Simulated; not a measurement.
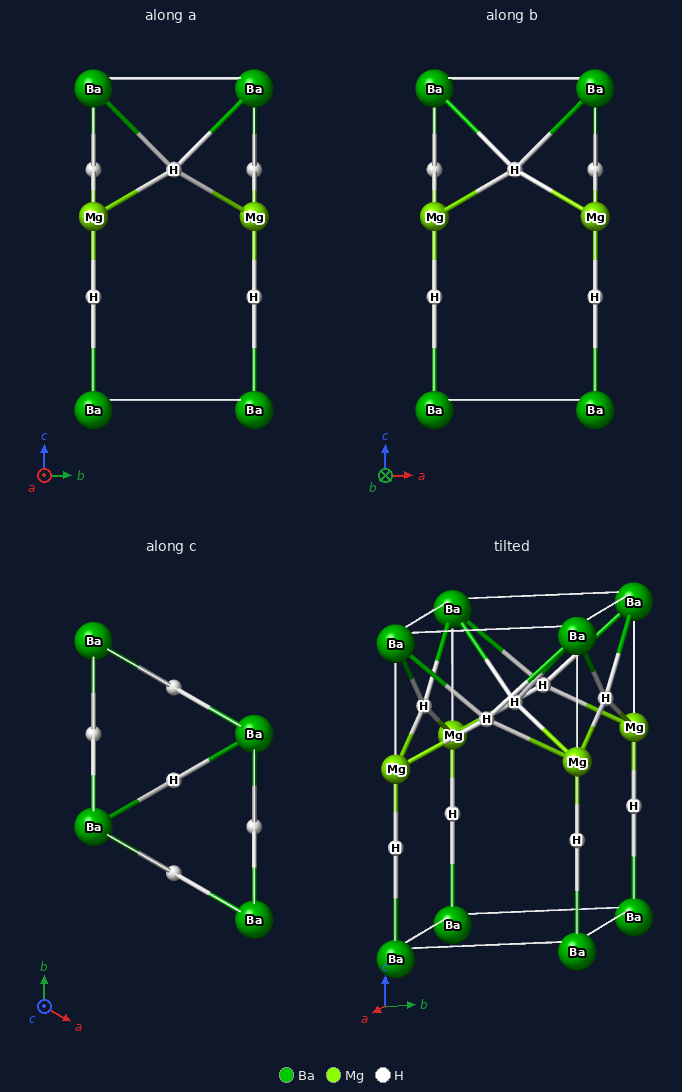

View along the a axis, along the b axis, along the c axis and slightly off an axis, drawn as a ball-and-stick model. The lines enclose the conventional unit cell; boundary atoms appear with their images.

Lattice parameters: a = 4.141 Å, b = 4.141 Å, c = 7.175 Å, α = 90.00°, β = 90.00°, γ = 120.00°. Put a along x and b in the xy plane.

Question: Transcribe the picture into a POSCAR file, with free fractional coordinates to two decimals.

Answer:
```
Ba Mg H
1.0
     4.141    0.000    0.000
    -2.071    3.586    0.000
     0.000    0.000    7.175
Ba Mg H
1 1 4
Direct
  0.00 0.00 0.97
  0.00 0.00 0.57
  0.50 0.00 0.72
  0.00 0.50 0.72
  0.50 0.50 0.72
  0.00 0.00 0.32
```

The structure was taken from a random cell made by a generator, so it need not be a real form of the compound. What is shown is the relaxed result from the program, DFT PBE, scalar-relativistic, plane waves, PAW.

Timing: the PBE cell relaxation behind this (6 atoms in its input) took 55 s (wall time) on one thread of Intel Xeon 6975P-C (Granite Rapids), with a peak memory of 0.47 GiB. The host was shared, and the program was a development build.
